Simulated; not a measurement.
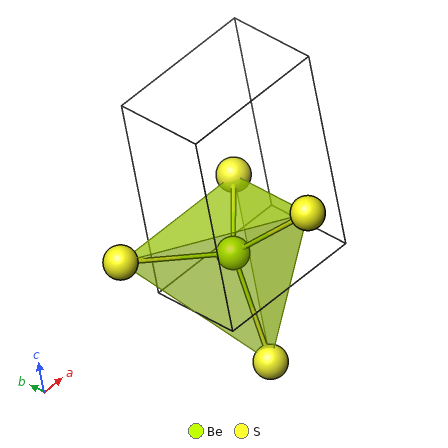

System: BeS, space group F-43m (No. 216) (cell built by us, not taken from a database). The picture shows the cell.

The given structure:
```xyz
2
Lattice="0.0000 2.4380 2.4380 2.4380 0.0000 2.4380 2.4380 2.4380 0.0000" Properties=species:S:1:pos:R:3 pbc="T T T"
Be    1.2190    1.2190    1.2190
S     2.4380    2.4380    2.4380
```

Calculation: proper piezoelectric stress tensor of an insulator from Berry phases at small strains, Voigt columns xx yy zz yz xz xy, Cartesian axes of the cell vectors; plane waves with PAW datasets, Γ-centred k mesh. Level: PBE, no spin polarisation.

```
         setting    value
     wave cutoff   420 eV
          k mesh    8×8×8
     occupations    fixed
        pressure    0 GPa
            ions  relaxed
strain amplitude    0.002
```

Describe the result: the piezoelectric tensor e in Voigt notation.

The largest components, equal in size at 0.233 C/m², are e14, e25 and e36. Three components exceed 1 % of the largest: e14 = −0.233, e25 = −0.233, e36 = −0.233 C/m².

|  | xx | yy | zz | yz | xz | xy |
| --- | --- | --- | --- | --- | --- | --- |
| x | 0.000 | 0.000 | 0.000 | −0.233 | 0.000 | 0.000 |
| y | 0.000 | 0.000 | 0.000 | 0.000 | −0.233 | 0.000 |
| z | 0.000 | 0.000 | 0.000 | 0.000 | 0.000 | −0.233 |

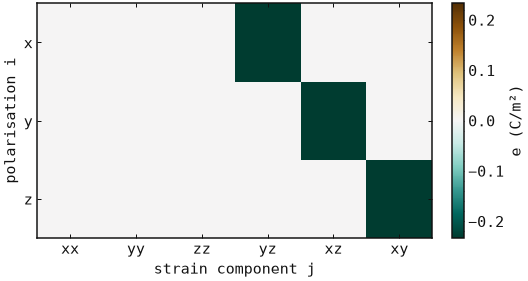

Cost: the PBE elastic-constant run behind this (2 atoms in its input) took 48 s (wall time) on one thread of Arm Neoverse N1, with a peak memory of 0.32 GiB. The command was `dft run input.yaml --threads 1 --pin off --max-ram 2560MiB --backend cpu --events-out ev --progress --plain --runs-dir out`. The host was shared, and the program was a development build.
